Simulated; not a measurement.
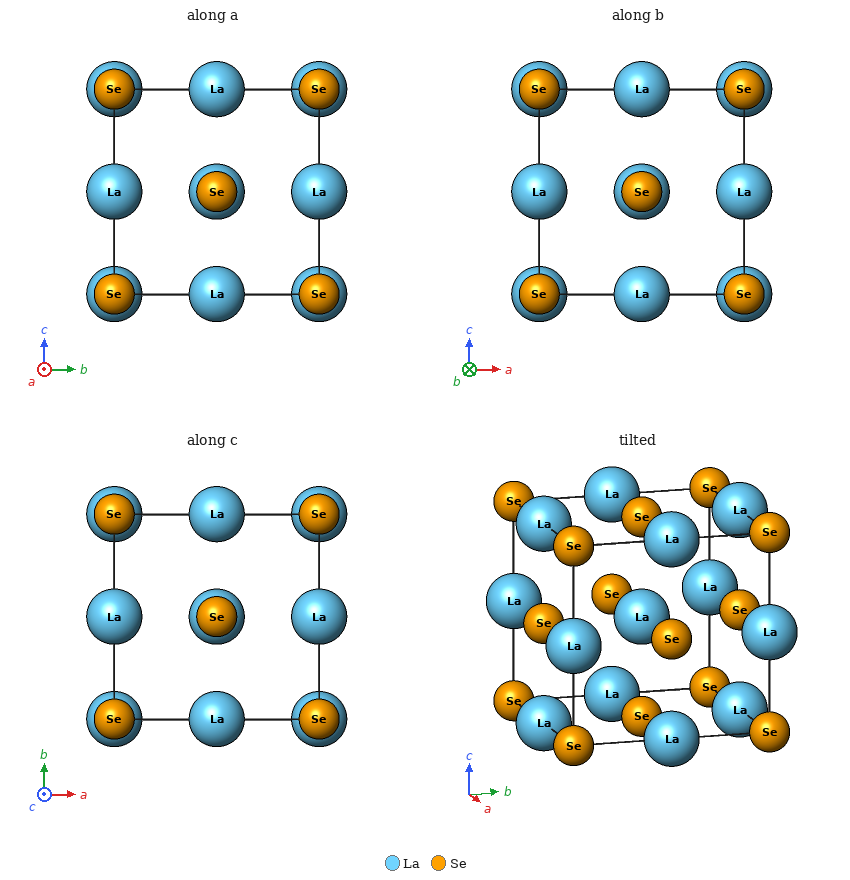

The crystal in a spheres-only representation, seen along the a axis, along the b axis, along the c axis and slightly off an axis. One conventional unit cell is framed, with atoms on its boundary repeated.

Lattice parameters: a = 6.0195 Å, b = 6.0195 Å, c = 6.0195 Å, α = 90.000°, β = 90.000°, γ = 90.000°.

Q: Convert the drawing into a CIF with its space group and independent sites.

A:
```cif
data_structure
_symmetry_space_group_name_H-M 'F m -3 m'
_symmetry_Int_Tables_number 225
_cell_length_a 6.0195
_cell_length_b 6.0195
_cell_length_c 6.0195
_cell_angle_alpha 90.000
_cell_angle_beta 90.000
_cell_angle_gamma 90.000
_cell_volume 218.12
loop_
_atom_site_label
_atom_site_type_symbol
_atom_site_symmetry_multiplicity
_atom_site_Wyckoff_symbol
_atom_site_fract_x
_atom_site_fract_y
_atom_site_fract_z
_atom_site_occupancy
La1 La 4 b 0.5000 0.0000 0.0000 1
Se1 Se 4 a 0.0000 0.0000 0.0000 1
```

Provenance: a structure type known for this compound. The cell was then set to another volume. It went into a calculation with the program.

Cost: the PBEsol single point behind this (2 atoms in its input) took 1.6 s of wall time on 4 threads of Arm Neoverse N1, with a peak memory of 0.4 GiB. The host was shared, so the time is rough. The program was a development build.
